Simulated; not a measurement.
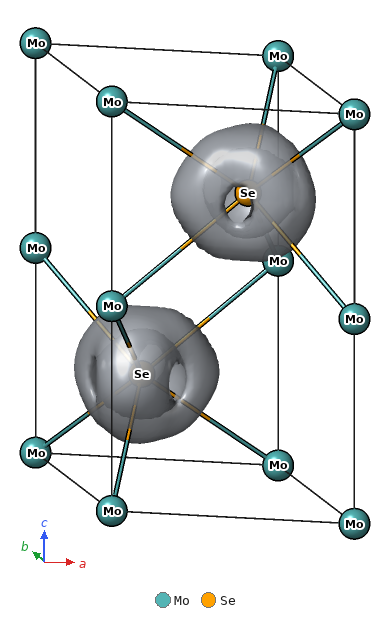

Figure. MoSe. Isosurface of the electron localisation function at 0.75 (grey), seen slightly off an axis. Only the valence region is drawn (cores and ρ < 0.01 e/Å³ removed). Sticks mark near contacts.

Space group P6₃/mmc; started from the nickel arsenide prototype, which need not be the ambient phase; computed pressure about −7 GPa in this cell; computed without spin polarisation; Hubbard U of 4.38 eV on Mo d only.

All numbers below come from an electronic-structure code, DFT r2SCAN+U, scalar-relativistic, plane waves, PAW.

Core electrons are frozen (PAW), and the valence fields are smoothed inside the atomic spheres.

Input file:

```
crystal:
  lattice:
    - [3.8952905039, 0.0, 0.0]
    - [-1.9476452519, 3.3734205315, 0.0]
    - [0.0, 0.0, 6.6322159093]
  atoms:
    - { symbol: Mo, position: [0.0, 0.0, 0.0] }
    - { symbol: Mo, position: [0.0, 0.0, 0.5] }
    - { symbol: Se, position: [0.3333333333, 0.6666666667, 0.25] }
    - { symbol: Se, position: [0.6666666667, 0.3333333333, 0.75] }
basis:
  ecutwfc: 500
kpoints:
  mp_grid: { grid: [12, 12, 6] }
hamiltonian:
  xc: r2scan
  hubbard: { sites: [{ species: Mo, l: d, u_eff: 4.38 }] }
scf:
  occupations: { method: gaussian, width: 0.1 }
output:
  forces: true
  stress: true
  eigenvalues: true
  write_density: true
  write_potential: true
  elf: true
  volumetric_format: npy
```

Command:

```sh
dft run input.yaml --threads 1 --pin off --max-ram 2560MiB --backend cpu --events-out ev --progress --plain --runs-dir out
```

Below, planes, directions and counts refer to the conventional cell (a = 3.90 Å, b = 3.90 Å, c = 6.63 Å, α = 90.00°, β = 90.00°, γ = 120.00°).

> Identify the bonds, lone pairs and shells in this picture.

The ELF exceeds this value in two regions wrapped around Se (the valence shell of each), counted in one cell of 4 atoms. Any copies at cell faces, edges or corners count once. Along the contacts the grid gives the following. Mo–Se (2.79 Å): the ELF is about 0.35 at the midpoint.

> Metal or insulator at this level of theory?

It has no gap at the Fermi level in this calculation; for some compounds with open d or f shells that is a failure of the functional, or of the magnetic order tried, and not a property.

Timing: the r2SCAN+U single point behind this (4 atoms in its input) needed 33 s of wall time on one thread of Intel Xeon Platinum 8488C (Sapphire Rapids), with a peak memory of 0.89 GiB. The host was shared with other jobs. The program was a development build.
